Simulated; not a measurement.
**Two runs on Ir**

System: Ir (Im-3m, 1 atom in the cell).
Method of run A: DFT, PBE, all-electron PAW with datasets made for the crystal, scalar-relativistic, no spin polarisation.

Text and figures count atoms from 1; the logs count them from 0 in places.

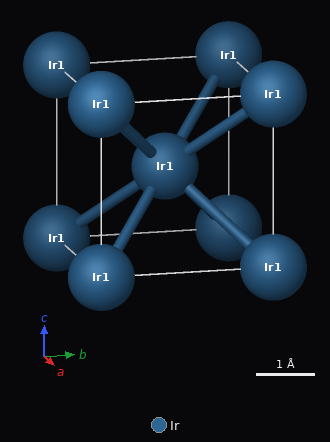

Figure 1. The input geometry (ball-and-stick view of the cell 2 times as large as that of the calculation, set on its symmetry axes, seen slightly off an axis; atoms are numbered from 1 in the order of the input). An atom can appear more than once, as a periodic image. Near neighbours in the periodic cell (some may lie outside the picture): Ir has 8 Ir at 2.69 Å.

### Input, run A
```yaml
crystal:
  lattice:
    - [-1.555193935, 1.555193935, 1.555193935]
    - [1.555193935, -1.555193935, 1.555193935]
    - [1.555193935, 1.555193935, -1.555193935]
  atoms:
    - { symbol: Ir, position: [0.0, 0.0, 0.0] }
kpoints:
  mp_grid: { grid: [17, 17, 17] }
scf:
  occupations: { method: fermi_dirac, width: 0.05 }
hamiltonian:
  xc: pbe
  pseudopotentials: { kind: all_electron, datasets: crystal }
output:
  forces: true
  stress: true
  eigenvalues: true
```

Command:
```bash
dft run input.yaml --threads 1 --pin off --max-ram 2048MiB --backend cpu --events-out ev --progress --plain --runs-dir out
```

Hardware: 1 thread of Arm Neoverse V1, 112 GiB of memory available, shared host.

### Output, shortened to warnings, some set-up lines, iterations and results (run A)
```
Basis set: ecut = 300 eV, 177 PW (Γ), exchange–correlation on 32×32×32 points (8 copies of the dense FFT grid, shifted against one another)
Symmetry: 48 space group operations
k-points: 165 of 4913
Initial density: superposition of atomic densities (neutral atoms: chi_scale 0, normalization atom)
[...]
SCF iter   1: F=—  HF=-485025.846610 eV  |F-HF|=—  |Δ(HF+E_count)|=         —  Δρ=1.05e-1  dr2=1.72e0  ethr=9.70e-3  ⟨swp⟩=2.5  Hψ=11436  notcnv=0
SCF iter   2: F=—  HF=-485025.362719 eV  |F-HF|=—  |Δ(HF+E_count)|=   4.84e-1  Δρ=1.35e-2  dr2=9.65e-3  ethr=5.70e-5  ⟨swp⟩=2.1  Hψ=9081  notcnv=0  defer=5
SCF iter   3: F=—  HF=-485025.351550 eV  |F-HF|=—  |Δ(HF+E_count)|=   1.12e-2  Δρ=5.88e-3  dr2=3.10e-3  ethr=5.67e-5  ⟨swp⟩=2.0  Hψ=3734  notcnv=0  defer=1
SCF iter   4: F=—  HF=-485025.350745 eV  |F-HF|=—  |Δ(HF+E_count)|=   8.05e-4  Δρ=8.97e-4  dr2=8.83e-5  ethr=1.83e-5  ⟨swp⟩=2.1  Hψ=4886  notcnv=0
SCF iter   5: F=—  HF=-485025.351027 eV  |F-HF|=—  |Δ(HF+E_count)|=   2.82e-4  Δρ=1.11e-4  dr2=4.09e-7  ethr=5.19e-7  ⟨swp⟩=2.2  Hψ=4718  notcnv=0
SCF iter   6: F=—  HF=-485025.350996 eV  |F-HF|=—  |Δ(HF+E_count)|=   3.15e-5  Δρ=2.24e-5  dr2=1.19e-8  ethr=2.40e-9  ⟨swp⟩=3.0  Hψ=4507  notcnv=0
SCF iter   7: F=-485025.350996 eV  HF=-485025.350996 eV  |F-HF|=0.00e0  |Δ(HF+E_count)|=   1.40e-8  Δρ=1.16e-6  dr2=3.20e-11  ethr=7.00e-11  ⟨swp⟩=2.9  Hψ=4150  notcnv=0
SCF 1 converged in 7 iterations: F = -485025.350999 eV  dr2 = 3.20e-11
  Residual-converged pass: ⟨swp⟩=2.2  Hψ=3131  notcnv=0  max |occ|·‖R‖ = 3.7e-6 eV (tolerance 3.7e-6 eV)  dr2=3.51e-11  dr2_onsite=9.02e-11  max |Δocc| = 1.8e-9
SCF converged after 7 iterations
Free energy (F): -485025.350999 eV
Harris-Foulkes:  -485025.350999 eV  (|F-HF|=0.00e0)
Internal energy: -485025.328500 eV  (E = F + TS)
E sigma→0 (E₀):  -485025.339749 eV
Entropy (-TS):   -0.022499 eV (-22.499 meV/atom)
Past the cutoff: the bands carry plane waves up to 1.75 times it, of which those up to 1.5 times it add -0.000209 eV an atom, each by itself; the spheres take 0.000191 eV an atom off the energy for waves past 1.75 times it
By the cutoff:   a pressure is off by up to 0.006 GPa (1.2 times the spheres' own share and the shells' term, over an atom's volume, and 0.004 GPa: a bound that held against runs at twice the plane waves)
Past the cutoffs: a stress includes 0.0007 GPa for waves and charges beyond them, in addition to the slope of what the spheres take
In the spheres:  the bands' charges fall short by 4.5e-9 e at most (sound up to 1e-3)
Fermi energy:    29.477777 eV
--- Per-component energies (eV) ---
  E_band       = -9.336963
  E_kinetic    = 261.097911
  E_local      = -831.347780  (includes V_loc(G=0)·N_el)
  E_nonlocal   = 138.645981
  E_hartree    = 473.463657
  E_xc         = -90.816912
  E_vxc        = -116.679439  (∫ρ·V_xc dr)
  E_paw        = -487282.445085  (= ΣΔE_a)
  E_vpaw       = -5148.583918  (= ΣTr[D̂ρ^β])
  E_ewald      = -2434.529340
  E_smearing   = -0.022499  (= −TS)
  E_closure    = 4740.603069  (closes the sum)
  Σ components = -485025.350999   (vs F -485025.350999, Δ=0.00e0)
  The terms above E_closure are by the made datasets' own strengths, without shells solved beside the bands.
--- Forces (eV/Å), atoms counted from 1 ---
  atom   1  Ir    -0.00000000     0.00000000    -0.00000000
  max |Σ_I F_I| component: 4.21e-32 eV/Å
--- Stress (GPa, compression-positive) ---
       -0.091344      -0.000000      -0.000000
       -0.000000      -0.091344      -0.000000
       -0.000000      -0.000000      -0.091344
  P = ⅓ Tr σ = -0.0913 GPa (-0.913 kbar)
```

The input of run B differs as follows (lines with − go, lines with + come):
```diff
-  pseudopotentials: { kind: all_electron, datasets: crystal }
+  pseudopotentials: { kind: nc }
```

What does this change do to the results?

The total energies belong to different models, so their difference says nothing on which is more stable or more accurate. The pressure goes from −0.09 to 0.08 GPa. The SCF takes 6 iterations against 7. The plane waves at Γ go from 177 to 959. On the same kind of shared host run B took about 0.55 times as long. The two runs start from different initial densities, which also moves the count.

### Output, shortened to warnings, some set-up lines, iterations and results (run B)
```
Basis set: ecut = 925.187132 eV, 959 PW (Γ), exchange–correlation on 54×54×54 points (8 copies of the dense FFT grid, shifted against one another)
Symmetry: 48 space group operations
k-points: 165 of 4913
Initial density: superposition of atomic densities (chi_scale 0.1, normalization cell)
[...]
SCF iter   1: F=—  HF=-3591.580556 eV  |F-HF|=—  |Δ(HF+E_count)|=         —  Δρ=3.55e-2  dr2=1.21e-1  ethr=3.10e-3  ⟨swp⟩=5.7  Hψ=12881  notcnv=0
SCF iter   2: F=—  HF=-3591.548236 eV  |F-HF|=—  |Δ(HF+E_count)|=   3.23e-2  Δρ=1.48e-2  dr2=5.73e-3  ethr=7.11e-4  ⟨swp⟩=2.9  Hψ=5336  notcnv=0  defer=13
SCF iter   3: F=—  HF=-3591.548726 eV  |F-HF|=—  |Δ(HF+E_count)|=   4.89e-4  Δρ=6.73e-3  dr2=1.22e-3  ethr=3.37e-5  ⟨swp⟩=2.2  Hψ=2680  notcnv=0  defer=13
SCF iter   4: F=—  HF=-3591.549097 eV  |F-HF|=—  |Δ(HF+E_count)|=   3.71e-4  Δρ=3.57e-4  dr2=6.83e-6  ethr=7.19e-6  ⟨swp⟩=1.9  Hψ=2860  notcnv=0  defer=13
SCF iter   5: F=—  HF=-3591.549098 eV  |F-HF|=—  |Δ(HF+E_count)|=   1.01e-6  Δρ=6.89e-5  dr2=2.33e-7  ethr=4.02e-8  ⟨swp⟩=2.0  Hψ=3370  notcnv=0  defer=13
SCF iter   6: F=-3591.549098 eV  HF=-3591.549098 eV  |F-HF|=5.59e-9  |Δ(HF+E_count)|=   3.47e-8  Δρ=1.24e-5  dr2=7.75e-9  ethr=5.88e-10  ⟨swp⟩=6.3  Hψ=10251  notcnv=0
SCF 1 converged in 6 iterations: F = -3591.549098 eV  dr2 = 7.75e-9
SCF converged after 6 iterations
Free energy (F): -3591.549098 eV
Harris-Foulkes:  -3591.549098 eV  (|F-HF|=5.59e-9)
Internal energy: -3591.526579 eV  (E = F + TS)
E sigma→0 (E₀):  -3591.537838 eV
Entropy (-TS):   -0.022518 eV (-22.518 meV/atom)
Fermi energy:    23.786162 eV
--- Per-component energies (eV) ---
  E_band       = -106.059069
  E_kinetic    = 873.728797
  E_local      = -1545.149006  (includes V_loc(G=0)·N_el)
  E_nonlocal   = 162.742942
  E_hartree    = 419.209602
  E_xc         = -1067.529574
  E_vxc        = -435.803920  (∫ρ·V_xc dr)
  E_ewald      = -2434.529340
  E_smearing   = -0.022518  (= −TS)
  E_closure    = -0.000000  (closes the sum)
  Σ components = -3591.549098   (vs F -3591.549098, Δ=0.00e0)
--- Forces (eV/Å), atoms counted from 1 ---
  atom   1  Ir     0.00000000    -0.00000000     0.00000000
  max |Σ_I F_I| component: 3.47e-29 eV/Å
--- Stress (GPa, compression-positive) ---
        0.075638       0.000000      -0.000000
       -0.000000       0.075638       0.000000
       -0.000000       0.000000       0.075638
  P = ⅓ Tr σ = 0.0756 GPa (0.756 kbar)
```

### The two runs side by side

```csv
quantity,run A,run B
outcome,converged,converged
free energy per atom (eV),−485025.3510,−3591.5491
"energy per atom, smearing taken to zero (eV)",−485025.3397,−3591.5378
pressure (GPa),−0.09,0.08
largest force (eV/Å),0.000,0.000
SCF iterations,7,6
irreducible k-points,165,165
plane waves at Γ,177,959
wall time (shared host),9.4 s,5.2 s
```

For both runs: Spin–orbit coupling is left out, which matters for Ir.
